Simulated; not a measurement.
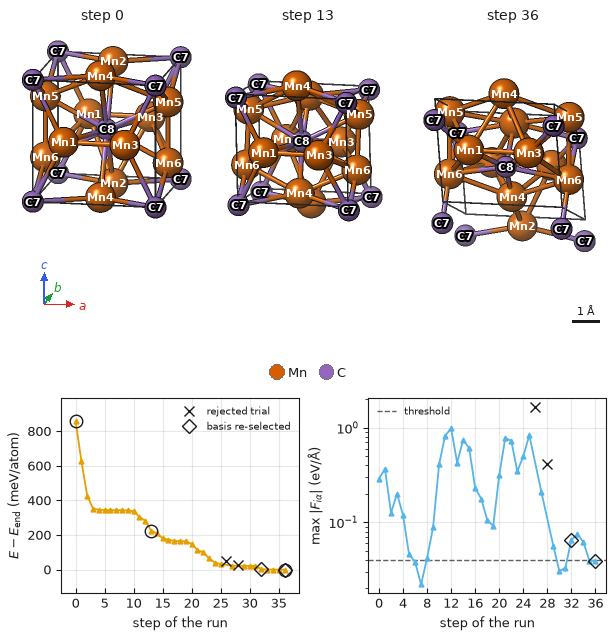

Frames of a relaxation of crystalline Mn3C (a generated structure, set up in Pm-3n) (coarse preliminary run), marked on the history of the run. Style: ball-and-stick. Shown: the cell of the calculation, slightly off an axis.

All numbers below come from DFT PBE, scalar-relativistic, plane waves, PAW.

Input
```yaml
crystal:
  lattice:
    - [4.73538431, 0.0, 0.0]
    - [0.0, 4.73538431, 0.0]
    - [0.0, 0.0, 4.73538431]
  atoms:
    - { symbol: Mn, position: [0.25, 0.0, 0.5], spin: 4.0 }
    - { symbol: Mn, position: [0.5, 0.75, 0.0], spin: 4.0 }
    - { symbol: Mn, position: [0.75, 0.0, 0.5], spin: 4.0 }
    - { symbol: Mn, position: [0.5, 0.25, 0.0], spin: -4.0 }
    - { symbol: Mn, position: [0.0, 0.5, 0.75], spin: -4.0 }
    - { symbol: Mn, position: [0.0, 0.5, 0.25], spin: 4.0 }
    - { symbol: C, position: [0.0, 0.0, 0.0] }
    - { symbol: C, position: [0.5, 0.5, 0.5] }
basis:
  ecutwfc: 420
kpoints:
  mp_grid: { grid: [4, 4, 4] }
hamiltonian:
  xc: pbe
scf:
  occupations: { method: gaussian, width: 0.1 }
  lower_state_search: "off"
output:
  forces: true
  stress: true
  eigenvalues: true
  populations: true
magnetization:
  spin_polarized: true
relax:
  adjacent_minimum: "off"
  f_tol: 0.04
  max_steps: 70
  cell: { stress_tol: 0.4 }
```

Command:
```bash
dft run input.yaml --threads 1 --pin off --max-ram 2560MiB --backend cpu --events-out ev --progress --plain --runs-dir out
```

**Describe the path.**

The largest moves relative to the cell, 0.82 Å, are those of C7 and C8. C7 goes along [0 −1 −2]. Largest moves by element: C 0.82 Å, Mn 0.74 Å. The volume changes by −27.5 %, with a 4.735 → 4.605 Å (−2.7 %), b = c 4.735 → 4.604 Å (−2.8 %), α 90.0° → 128.0°. Near-neighbour distances that change, for instance: Mn2–C8 4.268 → 1.974 Å, Mn1–Mn4 4.430 → 2.361 Å, Mn2–C8 (another image) 2.647 → 4.332 Å, Mn4–C8 2.647 → 1.831 Å. New near contacts form: Mn1–Mn4 (4.43 → 2.36 Å), Mn1–Mn5 (4.43 → 2.36 Å), Mn2–C8 (4.27 → 1.97 Å), Mn3–Mn4 (4.43 → 2.36 Å). Bond angles that change, for instance: Mn2–Mn4–C8 63.4° → 168.2°, Mn5–C7–Mn6 180.0° → 90.8°, Mn1–C7–Mn5 66.4° → 141.0°. The space group (tolerance 0.01 Å) goes from Pm-3n (No. 223) to Ama2 (No. 40). The energy falls by 856 meV per atom in 32 accepted moves (36 points after the start). Largest force component: 0.29 eV/Å at the start, 0.039 eV/Å at the end. The pressure goes from −23.24 to 0.01 GPa. The line search rejected the trial steps at points 26, 28 of the run, counted from 0. At 2 points the geometry stayed and the basis and grid were re-selected for the new cell (energy shift of 18.1 meV per atom at most each time). The program noted that the starting moments weren't kept. The run may lie on a higher electronic state than the lowest, so the end point isn't shown to be the ground-state structure. Energy changes below include the shifts from bases selected anew. From step 0 to 13: Mn atoms move most (0.45 Å), volume −27.0 %, energy −630 meV per atom. From step 13 to 36: C atoms move most (0.68 Å), volume −0.7 %, energy −226 meV per atom.

The PBE cell relaxation behind this (8 atoms in its input) took 58 min (wall time) on one thread of Intel Xeon at 2.7 GHz, with a peak memory of 0.75 GiB. The host was shared with other jobs. The program was a development build.
